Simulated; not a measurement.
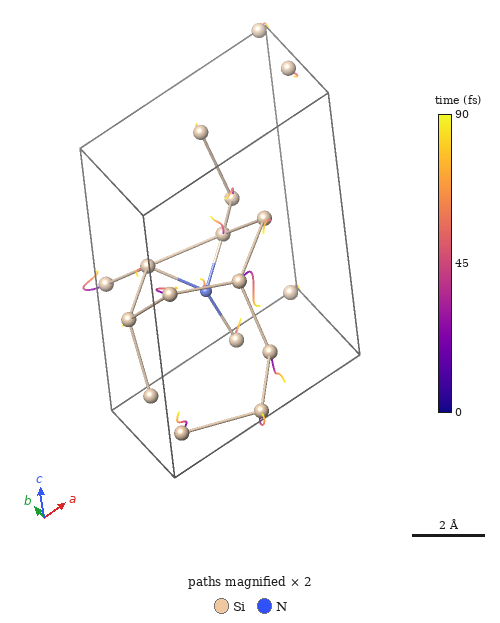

First-principles dynamics of Si with an interstitial N (17 atoms in the cell), 90 fs long. It starts from the last geometry of an earlier run. Lines trace each atom's path, coloured by time; spheres stand at the starting positions. The excursions are magnified 2 times. Seen slightly off an axis in the reduced simulation cell.

All numbers below come from DFT PBE, scalar-relativistic, plane waves, PAW. Set-up: plane-wave cutoff 420 eV; k-point mesh 2 × 2 × 2; Fermi-Dirac smearing 0.05 eV; spin collinear; Nosé-Hoover thermostat (NVT); set temperature 840 K; time step 1 fs; atoms at rest at the start; thermostat time 100.0 fs.

**How do the atoms move?**

Root-mean-square distances from the starting positions over the second half, with the common drift of all atoms taken out: Si 0.23 Å, N 0.18 Å. The run lasts only 90 fs, too short to tell vibration from diffusion. The mean temperature in the second half is 559 K (standard deviation 107 K). That is still far from the set 840 K: the thermostat hasn't settled it within this run. The potential energy in the second half lies on average 52.0 meV per atom below the first frame. The atoms start at rest, so the thermostat has only the motion that the forces set off to work on.

Limits of the set-up: the k-point mesh may be coarse for a cell with partly filled bands; the periodic images lie only 7.7 Å apart, so the values are limited by the cell's size.

PAW datasets: the set soft_1.

Cost: the PBE dynamics run behind this (17 atoms in its input) took 16 min of wall time on one thread of Arm Neoverse V2, with a peak memory of 0.65 GiB. Launch command: `dft run input.yaml --threads 1 --pin off --max-ram 3072MiB --backend cpu --events-out ev --progress --plain --runs-dir out`. The host was shared, and the program was a development build.
